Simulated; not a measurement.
**Run report: Gd, band-structure calculation**

Gd (2 atoms in the cell), computed with DFT, PBE, PAW with the program's default frozen-core files, scalar-relativistic, spin-polarised.

It belongs to a series of runs on one base structure; here: volume scaled by 0.4, PAW files. Figures and captions count atoms from 1; the log counts them from 0 in places.

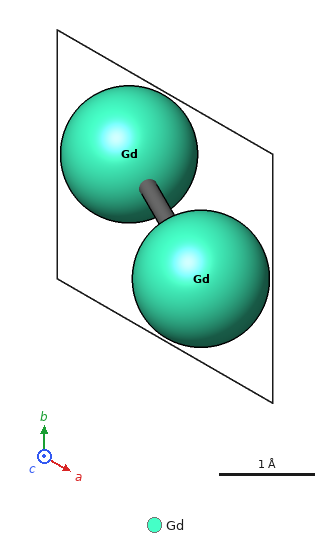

Fig. 1: The input geometry (ball-and-stick view of the cell of the calculation, along the c axis). An atom can appear more than once, as a periodic image. Near neighbours in the periodic cell (some may lie outside the picture): Gd has 12 Gd at 2.62 to 2.72 Å.

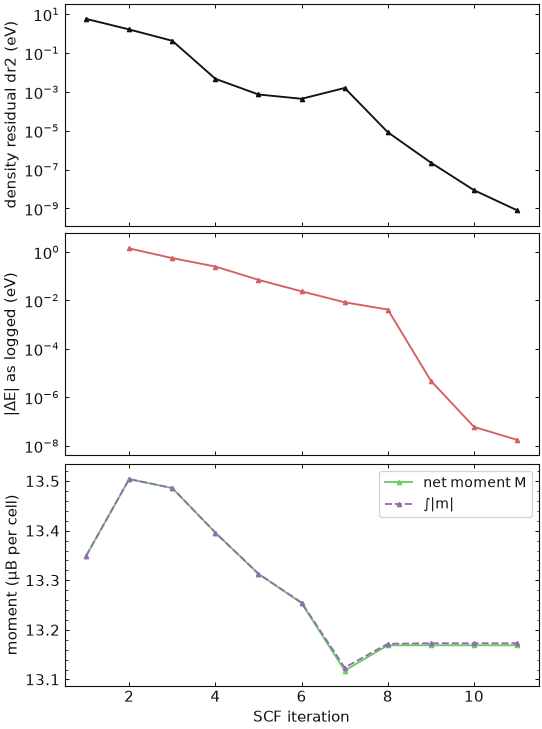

Fig. 2: Convergence of the self-consistent field: density residual dr2, size of the energy change and magnetic moment against the SCF iteration. The residual comes down, with one marked jump up, by a factor of about 4, at step 7. The net moment goes from 13.3 to 13.2 μB per cell.

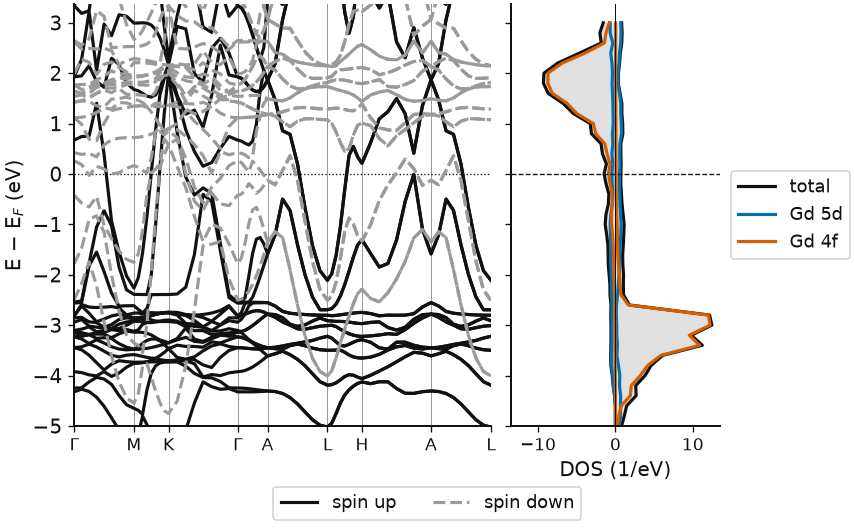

Fig. 3: Band structure along Γ–M–K–Γ–A–L–H–A–L and density of states (projected on Löwdin-orthogonalised atomic shells), with energies from the Fermi level. Bands cross the Fermi level: a metal at this level of theory.

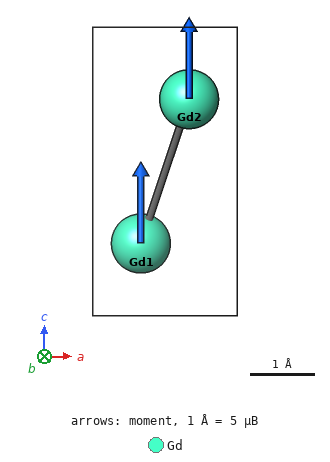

Fig. 4: Magnetic moments of the sites as blue arrows (ball-and-stick view of the cell of the calculation, along the b axis; atoms are numbered from 1 in the order of the input); small moments hardly show. The run is collinear, so the axis drawn is arbitrary. Site moments: Gd1, Gd2 (6.49 μB). They are counted near the atoms and needn't add up to the moment of the cell.

These pictures come from the run below.

Input file:
```yaml
crystal:
  lattice:
    - [2.6199908415, 0.0, 0.0]
    - [-1.3099954208, 2.2689786264, 0.0]
    - [0.0, 0.0, 4.5257614261]
  atoms:
    - { symbol: Gd, position: [0.3333333333, 0.6666666667, 0.25], spin: 7.0 }
    - { symbol: Gd, position: [0.6666666667, 0.3333333333, 0.75], spin: 7.0 }
magnetization:
  spin_polarized: true
kpoints:
  mp_grid: { grid: [12, 12, 7] }
  band_path:
    path:
      - [0.0, 0.0, 0.0]
      - [0.5, 0.0, 0.0]
      - [0.3333333333, 0.3333333333, 0.0]
      - [0.0, 0.0, 0.0]
      - [0.0, 0.0, 0.5]
      - [0.5, 0.0, 0.5]
      - [0.3333333333, 0.3333333333, 0.5]
      - [0.0, 0.0, 0.5]
      - [0.5, 0.0, 0.5]
    npoints: 8
scf:
  occupations: { method: fermi_dirac, width: 0.05 }
hamiltonian:
  xc: pbe
  pseudopotentials: { kind: paw }
output:
  forces: true
  stress: true
  eigenvalues: true
  populations: true
  dos: { projected: true, de: 0.2, e_range: [-14, 8] }
```

Run as:
```bash
dft run input.yaml --threads 1 --pin off --max-ram 3072MiB --backend cpu --events-out ev --progress --plain --runs-dir out
```

Log:
```
Gd: projections on atomic orbitals take those of the free atom [Kr 4d10] 4f7 5s2 5p6 5d1 6s2, of charge +0.00 (hamiltonian.pseudopotentials.projection_atoms); the dataset's partial waves leave at most 2.5e-4 of an orbital's norm unspanned inside its sphere
Engine: dft, aarch64-unknown-linux-gnu
Pseudopotentials: kind: paw
Pseudopotential: Gd, paw, valence charge 18, recommended cutoff 420 eV (normal), Gd.paw
Functional definition: PBE
  parameter kappa = 0.804
  parameter beta = 0.06672455060314922
  exchange = pbe_x(kappa = kappa, mu = beta*pi^2/3)
  correlation = pbe_c(beta = beta)
Crystal: 2 atoms, lattice volume = 26.904 Å³
Basis set: ecut = 420 eV, 549 PW (Γ), exchange–correlation on 36×36×64 points (8 copies of the dense FFT grid, shifted against one another)
Bands: 30, of which v1, the nominal top of the filled ones, is band 18 counted from 1 (17 counted from 0)
Symmetry: 24 space group operations
Space group: P63/mmc (ITA 194), of the structure as read, at distance tolerance 3.0e-5 Å
Magnetic group: BNS 194.263 (UNI 1493), of the structure as read, at distance tolerance 3.0e-5 Å
k-points: 76 of 1008
Non-local potential: Gd, projectors of the file, l = 0: 3, l = 1: 2, l = 2: 2, l = 3: 3
PAW form: soft (Blöchl's): semilocal exchange-correlation on the pseudo side does not see the compensation charge
PAW one-centre angular grid: Gd, 590 points (default); XC on 64 Gauss nodes
Initial density: superposition of atomic densities (chi_scale 0.1, normalization cell)
Starting moments: Σ|m| = 14 μB on 2 of 2 sites
Initial wavefunctions: pseudopotential atomic-orbital guess
Functional: x = pbe(κ = 0.804, μ = 0.2195149727645171), c = pbe(β = 0.06672455060314922)
SCF iter   1: F=—  HF=-18658.732225 eV  |F-HF|=—  |Δ(HF+E_count)|=         —  Δρ=1.00e-1 (↑1.00e-1 ↓6.90e-2)  dr2=5.72e0  dr2_m=1.29e-1  M=13.349 μB ∫|m|=13.349 μB  β_m=0.30  ethr=3.10e-3  ⟨swp⟩=5.9  Hψ=19842  notcnv=0
Mixer restart at iter 1: flushing history
preconditioner: auto → Kerker (q_TF=auto, 2.864 Å⁻¹)  [metal: Δε(μ)=0.004 eV  Ē_g=14.418 eV  σ=0.050 eV  W_gap=0.02  n_scr=10 (ndim 8)  ℏωp=41.6 eV  f_vac=0.000  D(μ)=1.70/eV (n_scr^D=22)]
spin=Collinear: Kerker preconditioning applied to the charge; magnetization (m = ρ↑ − ρ↓) channel mixes plain (no charge-response kernel on spin).
SCF iter   2: F=—  HF=-18657.354115 eV  |F-HF|=—  |Δ(HF+E_count)|=    1.38e0  Δρ=5.20e-2 (↑3.60e-2 ↓5.20e-2)  dr2=1.63e0  dr2_m=2.78e-2  M=13.504 μB ∫|m|=13.504 μB  β_m=0.39  ethr=3.10e-3  ⟨swp⟩=4.4  Hψ=12590  notcnv=0  defer=182
SCF iter   3: F=—  HF=-18656.802742 eV  |F-HF|=—  |Δ(HF+E_count)|=   5.51e-1  Δρ=2.96e-2 (↑1.43e-2 ↓2.96e-2)  dr2=4.25e-1  dr2_m=1.87e-2  M=13.486 μB ∫|m|=13.486 μB  β_m=0.56  ethr=3.10e-3  ⟨swp⟩=2.0  Hψ=6794  notcnv=0  defer=181
SCF iter   4: F=—  HF=-18656.555285 eV  |F-HF|=—  |Δ(HF+E_count)|=   2.47e-1  Δρ=4.35e-3 (↑4.35e-3 ↓3.51e-3)  dr2=4.69e-3  dr2_m=7.00e-4  M=13.396 μB ∫|m|=13.396 μB  β_m=0.78  ethr=1.18e-3  ⟨swp⟩=3.3  Hψ=10892  notcnv=0  defer=185
SCF iter   5: F=—  HF=-18656.625121 eV  |F-HF|=—  |Δ(HF+E_count)|=   6.98e-2  Δρ=3.52e-3 (↑1.90e-3 ↓3.52e-3)  dr2=7.31e-4  dr2_m=1.41e-3  M=13.313 μB ∫|m|=13.313 μB  β_m=0.89  ethr=1.30e-5  ⟨swp⟩=3.6  Hψ=14039  notcnv=0  defer=192
SCF iter   6: F=—  HF=-18656.648563 eV  |F-HF|=—  |Δ(HF+E_count)|=   2.34e-2  Δρ=2.97e-3 (↑1.50e-3 ↓2.97e-3)  dr2=4.39e-4  dr2_m=1.14e-3  M=13.254 μB ∫|m|=13.255 μB  β_m=0.95  ethr=2.03e-6  ⟨swp⟩=3.2  Hψ=10632  notcnv=0  defer=192
SCF iter   7: F=—  HF=-18656.656820 eV  |F-HF|=—  |Δ(HF+E_count)|=   8.26e-3  Δρ=2.24e-3 (↑1.02e-3 ↓2.24e-3)  dr2=1.58e-3  dr2_m=1.80e-4  M=13.118 μB ∫|m|=13.124 μB  β_m=0.83  ethr=1.22e-6  ⟨swp⟩=4.2  Hψ=14602  notcnv=0  defer=193
SCF iter   8: F=—  HF=-18656.660971 eV  |F-HF|=—  |Δ(HF+E_count)|=   4.15e-3  Δρ=2.32e-4 (↑2.32e-4 ↓4.32e-5)  dr2=8.33e-6  dr2_m=3.51e-6  M=13.169 μB ∫|m|=13.172 μB  β_m=0.92  ethr=1.22e-6  ⟨swp⟩=3.3  Hψ=11800  notcnv=0  defer=201
SCF iter   9: F=—  HF=-18656.660967 eV  |F-HF|=—  |Δ(HF+E_count)|=   4.73e-6  Δρ=4.78e-5 (↑4.78e-5 ↓1.80e-5)  dr2=2.27e-7  dr2_m=2.24e-7  M=13.169 μB ∫|m|=13.173 μB  β_m=0.96  ethr=2.31e-8  ⟨swp⟩=2.2  Hψ=7510  notcnv=0  defer=201
SCF iter  10: F=—  HF=-18656.660967 eV  |F-HF|=—  |Δ(HF+E_count)|=   5.97e-8  Δρ=4.09e-6 (↑4.09e-6 ↓3.84e-6)  dr2=8.65e-9  dr2_m=8.71e-10  M=13.169 μB ∫|m|=13.173 μB  β_m=0.98  ethr=6.30e-10  ⟨swp⟩=2.4  Hψ=7705  notcnv=0  defer=201
SCF iter  11: F=-18656.660967 eV  HF=-18656.660967 eV  |F-HF|=7.49e-10  |Δ(HF+E_count)|=   1.73e-8  Δρ=2.06e-6 (↑3.62e-7 ↓2.06e-6)  dr2=7.97e-10  dr2_m=2.35e-10  M=13.169 μB ∫|m|=13.173 μB  ethr=2.40e-11  ⟨swp⟩=8.7  Hψ=26968  notcnv=0
SCF 1 converged in 11 iterations: F = -18656.660967 eV  dr2 = 7.97e-10
  greatest PAW one-centre occupation: 1.000 electrons in one spin orbital (limit 2), on the Gd atom at site 1 (counted from 0), in its partial waves of l = 0
NSCF: frozen V_eff on 65 k-points
SCF converged after 11 iterations
Magnetization: 13.1694 μB (24.5847 up, 11.4153 down)
Absolute magnetization: 13.1731 μB (∫|ρ↑−ρ↓|, with the PAW one-centre terms)
Spin contamination: 0.1648 ħ² per cell (⟨S²⟩ above its minimum at these occupations)
Per-site moments (μB) at R_I (Å): [(6.486921922161959, 1.0807462221136133), (6.486921922161959, 1.0807462221136133)]
Free energy (F): -18656.660967 eV
Harris-Foulkes:  -18656.660967 eV  (|F-HF|=7.49e-10)
Internal energy: -18656.643143 eV  (E = F + TS)
E sigma→0 (E₀):  -18656.652055 eV
Entropy (-TS):   -0.017824 eV (-8.912 meV/atom)
Fermi energy:    31.704444 eV
--- Per-component energies (eV) ---
  E_band       = 658.078742
  E_kinetic    = 861.007113
  E_local      = -2065.457122  (includes V_loc(G=0)·N_el)
  E_nonlocal   = 590.924178
  E_hartree    = 1010.149585
  E_xc         = -484.317125
  E_vxc        = -530.895578  (∫ρ·V_xc dr)
  E_paw        = -12905.763290  (= ΣΔE_a)
  E_vpaw       = -217.797272  (= ΣTr[D̂ρ^β])
  E_aug_tail   = 0.000000  (compensation charges beyond the density's cutoff)
  E_ewald      = -5663.186481
  E_smearing   = -0.017824  (= −TS)
  E_closure    = 0.000000  (closes the sum)
  Σ components = -18656.660967   (vs F -18656.660967, Δ=0.00e0)
--- Forces (eV/Å), atoms counted from 1 ---
  atom   1  Gd     0.00000000    -0.00000000     0.00000000
  atom   2  Gd    -0.00000000     0.00000000     0.00000000
  max |Σ_I F_I| component: 2.78e-17 eV/Å
--- Stress (GPa, compression-positive) ---
      123.089473      -0.000000       0.000000
       -0.000000     123.089473       0.000000
        0.000000       0.000000     123.254932
  P = ⅓ Tr σ = 123.1446 GPa (1231.446 kbar)
--- Band table (eV; the first three rows and the last of 152) ---
  k-point 0 ↑: bands = ["-14.2569", "-12.7913", "5.5477", "12.3291", "12.3291", "12.4237", "13.0758", "13.0758", "27.3805", "27.4566", "27.7811", "28.2573", "28.2573", "28.4722", "28.4722", "28.5668", "28.5668", "28.5996", "28.7632", "28.8483", "28.8861", "28.8861", "29.1415", "29.1624", "32.3768", "33.6318", "33.6318", "35.0463", "35.0463", "37.8776"]
  k-point 1 ↑: bands = ["-14.1939", "-12.8759", "5.8264", "11.9613", "12.3645", "12.3645", "13.0371", "13.0371", "27.3802", "27.4489", "27.8131", "28.2463", "28.2463", "28.4260", "28.4260", "28.4679", "28.6139", "28.6139", "28.9311", "28.9311", "28.9771", "29.1426", "29.1614", "29.3641", "32.2994", "33.5063", "33.5063", "34.8313", "34.8313", "38.3472"]
  k-point 2 ↑: bands = ["-14.0130", "-13.1046", "6.6243", "10.7855", "12.4643", "12.4643", "12.9296", "12.9296", "27.3820", "27.4286", "27.9010", "28.2332", "28.2332", "28.3131", "28.3434", "28.3434", "28.7285", "28.7285", "28.9876", "28.9876", "29.1455", "29.1585", "29.3665", "30.3196", "32.5067", "33.3462", "33.3462", "34.3245", "34.3245", "38.4730"]
  k-point 75 ↓: bands = ["-8.9958", "-8.9958", "8.5846", "8.5846", "9.2957", "9.7661", "13.4125", "13.4125", "29.5349", "29.5349", "29.6356", "31.0735", "32.7045", "32.7045", "33.1118", "33.1118", "33.1185", "33.1900", "33.4908", "33.4908", "33.8178", "33.8178", "34.2758", "34.2758", "34.7192", "35.1251", "37.8529", "37.8529", "38.7021", "38.7297"]
--- Löwdin populations: 2 sites ---
  site symbol       q [e]    m [muB]
     0     Gd     17.9594     6.5965
     1     Gd     17.9594     6.5965
  spilling = 0.002255 (of n_electrons = 36.000000)
```

File populations.tsv:
```
# site	symbol	l	j	q_up	q_dn
# orbitals = lowdin
# n_electrons = 36.000000
# spilling = 0.002255
# projection_atom_Gd: [Kr 4d10] 4f7 5s2 5p6 5d1 6s2
0	Gd	0_5S	-	0.909286	0.887053
0	Gd	0_6S	-	0.160758	0.147235
0	Gd	1_5P	-	2.813062	2.741954
0	Gd	2_5D	-	1.493157	1.393330
0	Gd	3_4F	-	6.901694	0.511871
1	Gd	0_5S	-	0.909286	0.887053
1	Gd	0_6S	-	0.160758	0.147235
1	Gd	1_5P	-	2.813062	2.741954
1	Gd	2_5D	-	1.493157	1.393330
1	Gd	3_4F	-	6.901694	0.511871
```

Results in brief:

| quantity | value |
| --- | --- |
| outcome | converged |
| space group (tolerance 0.01 Å) | P6₃/mmc (194) |
| electrons treated | 36 |
| free energy | −18656.6610 eV |
| Fermi energy | 31.704 eV |
| net moment of the cell | 13.17 μB |
| integrated absolute moment | 13.17 μB |
| pressure | 123.14 GPa |
| electronic character | metal |
| largest force (length of the vector) | under 0.001 eV/Å |
| hardware | 1 thread of Arm Neoverse V2, 112 GiB of memory available, shared host |
| wall time | 17 s |
| peak memory | 0.41 GiB |

Notes:

The cell is under a pressure of 123 GPa at this level, so it is not at its volume of zero pressure.
